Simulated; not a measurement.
Band-structure calculation of CaBr₂ (part 2 of 2)

Continued. System: CaBr₂ (I-42d, 6 atoms in the cell). Method: DFT, r2SCAN+rVV10, plane waves, PAW, no spin polarisation; cutoff 500 eV, 6×6×6 k-mesh, Fermi–Dirac smearing of 0.03 eV. The structure was built on a prototype by a generator. The geometry comes from this level: r2scan-rvv10.

Geometry of the input (Å; fractional positions):
```
-3.5528  3.5528  3.7301
3.5528  -3.5528  3.7301
3.5528  3.5528  -3.7301
Ca 0.0000  0.0000  0.0000
Ca 0.7500  0.2500  0.5000
Br 0.3750  0.4019  0.5269
Br 1.1519  0.6250  1.0269
Br 0.5981  0.1250  -0.0269
Br 0.8750  -0.1519  0.4731
```

File bands.tsv, continued:
```
2.140110	-43.511382	-43.511337	-23.694023	-23.692622	-23.688985	-23.687366	-23.600064	-23.599873	-15.918098	-15.915888	-15.818097	-15.817481	-5.422249	-5.417979	-4.684719	-4.683331	-3.695456	-3.688437	-3.685937	-3.681244	-2.963203	-2.955916	-2.376335	-2.371092	2.875927	2.879843	3.225712	3.233779	3.684616
3.303220	-43.511382	-43.511337	-23.694023	-23.692622	-23.688985	-23.687366	-23.600064	-23.599873	-15.918098	-15.915888	-15.818097	-15.817481	-5.422249	-5.417979	-4.684719	-4.683331	-3.695456	-3.688437	-3.685937	-3.681244	-2.963203	-2.955916	-2.376335	-2.371092	2.875927	2.879843	3.225712	3.233779	3.684616
3.344255	-43.511358	-43.511358	-23.694003	-23.694003	-23.687270	-23.687270	-23.600149	-23.600149	-15.918137	-15.918137	-15.816993	-15.816993	-5.414258	-5.414258	-4.686560	-4.686560	-3.691402	-3.691402	-3.683471	-3.683471	-2.961835	-2.961835	-2.374490	-2.374490	2.873467	2.873467	3.230267	3.230267	3.682457
4.507365	-43.511358	-43.511358	-23.694003	-23.694003	-23.687270	-23.687270	-23.600149	-23.600149	-15.918137	-15.918137	-15.816993	-15.816993	-5.414258	-5.414258	-4.686560	-4.686560	-3.691402	-3.691402	-3.683471	-3.683471	-2.961835	-2.961835	-2.374490	-2.374490	2.873467	2.873467	3.230267	3.230267	3.682457
```

File v_z.tsv:
```
# z_ang	v_es[eV]	v_tot[eV]
# format = dft-planar-average/11
# xc	r2scan
# density_cutoff_ev	2500
# datasets	Ca=:simpson_from_first_knot:soft:shift=0	Br=:simpson_from_first_knot:soft:shift=0
# lattice	-3.552826780	3.552826780	3.730145108
# lattice	3.552826780	-3.552826780	3.730145108
# lattice	3.552826780	3.552826780	-3.730145108
# sites	6
# site	20	0.000000000	0.000000000	0.000000000
# site	20	0.000000000	3.552826780	1.865072554
# site	35	1.967542415	1.776413390	0.932536277
# site	35	1.776413390	5.520369195	2.797608831
# site	35	-1.776413390	1.585284364	2.797608831
# site	35	-1.967542415	5.329240170	0.932536277
0.000000	-4.060929e0	-1.528593e1
0.115884	-3.883729e0	-1.506216e1
0.231768	-3.358876e0	-1.430682e1
0.347651	-2.509262e0	-1.306859e1
0.463535	-1.380548e0	-1.151239e1
0.579419	-4.849969e-2	-9.679040e0
0.695303	1.380419e0	-7.721247e0
0.811187	2.781968e0	-5.831791e0
0.927071	4.041126e0	-4.114327e0
1.042954	5.079709e0	-2.665362e0
1.158838	5.865955e0	-1.523963e0
1.274722	6.400761e0	-7.480633e-1
1.390606	6.708532e0	-3.301553e-1
1.506490	6.839674e0	-1.358019e-1
1.622373	6.839674e0	-1.358019e-1
1.738257	6.708532e0	-3.301553e-1
1.854141	6.400761e0	-7.480633e-1
1.970025	5.865955e0	-1.523963e0
2.085909	5.079709e0	-2.665362e0
2.201793	4.041126e0	-4.114327e0
2.317676	2.781968e0	-5.831791e0
2.433560	1.380419e0	-7.721247e0
2.549444	-4.849969e-2	-9.679040e0
2.665328	-1.380548e0	-1.151239e1
2.781212	-2.509262e0	-1.306859e1
2.897096	-3.358876e0	-1.430682e1
3.012979	-3.883729e0	-1.506216e1
3.128863	-4.060929e0	-1.528593e1
3.244747	-3.883729e0	-1.506216e1
3.360631	-3.358876e0	-1.430682e1
3.476515	-2.509262e0	-1.306859e1
3.592398	-1.380548e0	-1.151239e1
3.708282	-4.849969e-2	-9.679040e0
3.824166	1.380419e0	-7.721247e0
3.940050	2.781968e0	-5.831791e0
4.055934	4.041126e0	-4.114327e0
4.171818	5.079709e0	-2.665362e0
4.287701	5.865955e0	-1.523963e0
4.403585	6.400761e0	-7.480633e-1
4.519469	6.708532e0	-3.301553e-1
4.635353	6.839674e0	-1.358019e-1
4.751237	6.839674e0	-1.358019e-1
4.867120	6.708532e0	-3.301553e-1
4.983004	6.400761e0	-7.480633e-1
5.098888	5.865955e0	-1.523963e0
5.214772	5.079709e0	-2.665362e0
5.330656	4.041126e0	-4.114327e0
5.446540	2.781968e0	-5.831791e0
5.562423	1.380419e0	-7.721247e0
5.678307	-4.849969e-2	-9.679040e0
5.794191	-1.380548e0	-1.151239e1
5.910075	-2.509262e0	-1.306859e1
6.025959	-3.358876e0	-1.430682e1
6.141843	-3.883729e0	-1.506216e1
```

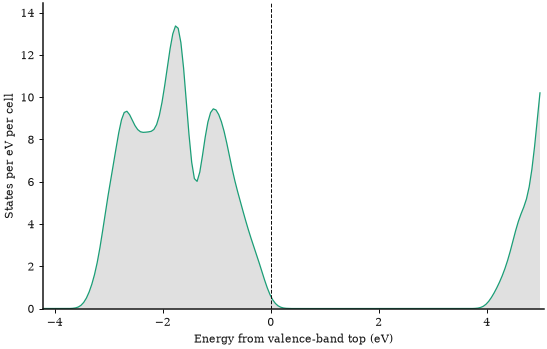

**Figure 1.** Density of states (the curve is built from the levels of the k mesh with Gaussians 0.3 eV wide, which also blur the band edges), with energies from the valence-band top. There is a gap of 4.05 eV on the k-point mesh. Small ripples come from the finite k-point mesh.

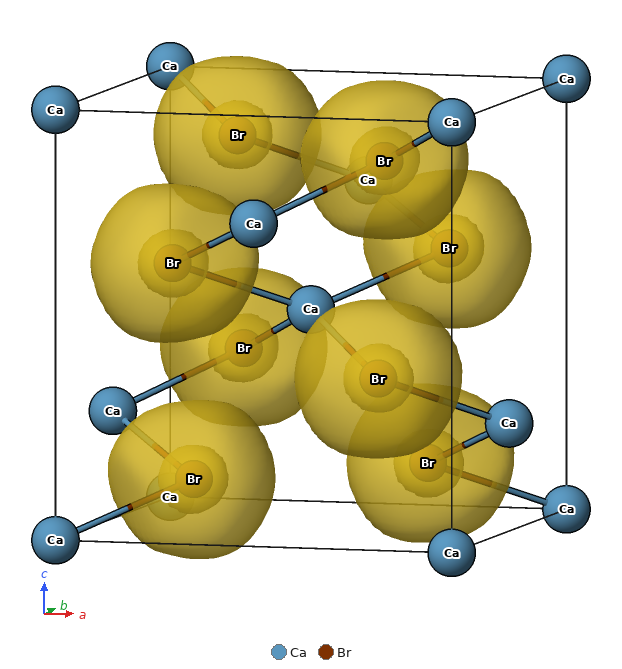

**Figure 2.** Isosurface of the ELF at 0.65 (yellow), seen slightly off an axis. Only the valence region is drawn (cores and ρ < 0.01 e/Å³ removed). Sticks mark near contacts. The outline is the cell set on symmetry axes. Values along some short contacts: Ca–Br (2.81 Å): the ELF is about 0.35 at the midpoint, as expected for ionic bonding with no shared pair. The fields are those of the smooth PAW valence density.

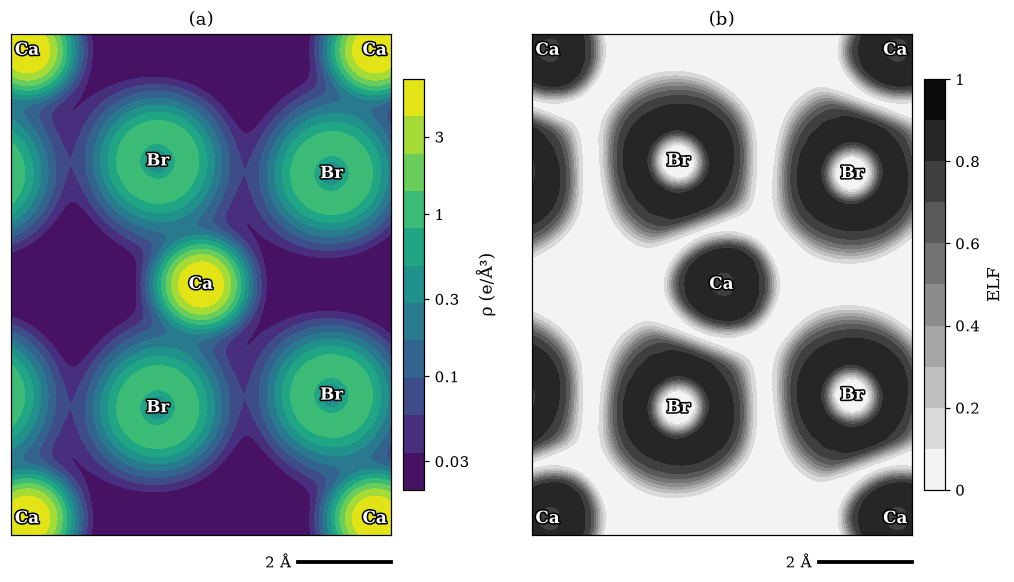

**Figure 3.** (a) valence electron density; (b) electron localisation function on the (110) plane of the conventional cell. Ca–Br (2.81 Å): the density is about 0.24 e/Å³ at the midpoint, with its minimum of 0.2 e/Å³ about 1.3 Å from Ca; the ELF is about 0.35 at the midpoint, which marks a largely ionic contact. Away from the nuclei the density in this plane falls to 0.008 e/Å³ at its lowest. The strong features right at Ca lie inside the PAW spheres (semicore, d or f shells) and say nothing about bonding.

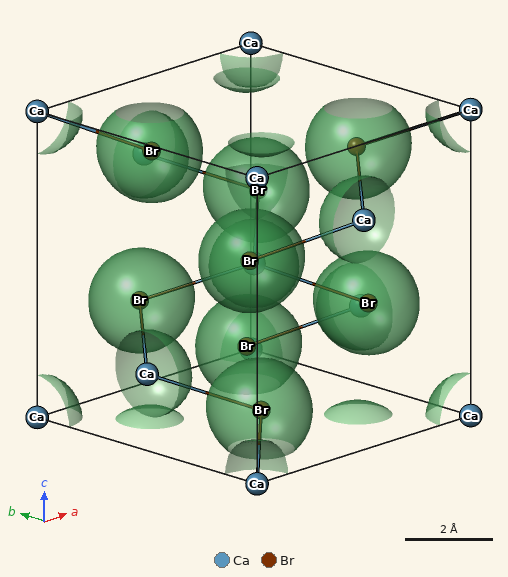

**Figure 4.** Isosurface of the valence pseudo-density at 0.3 e/Å³ (green), seen at an oblique angle. Sticks mark near contacts. The outline is the cell set on symmetry axes. At this value the density breaks into separate islands; it holds about 75 % of the electrons treated as valence (semicore included). It is pinched off along the Ca–Br (2.81 Å) contacts. On the grid the lowest density along these lines, outside the cores, is 0.2 e/Å³ (Ca–Br, 2.81 Å).

Results in brief:

```tsv
quantity	value
outcome	converged
space group (tolerance 0.01 Å)	I-42d (122)
electrons treated	48
free energy	−14820.4708 eV
Fermi energy	4.920 eV
gap on the k-point mesh	4.05 eV
pressure	−0.01 GPa
largest force (length of the vector)	under 0.001 eV/Å
hardware	2 threads of Arm Neoverse V2, 24 GiB of memory available, shared host
wall time	25 s (CPU time 49 s)
peak memory	1.1 GiB
```
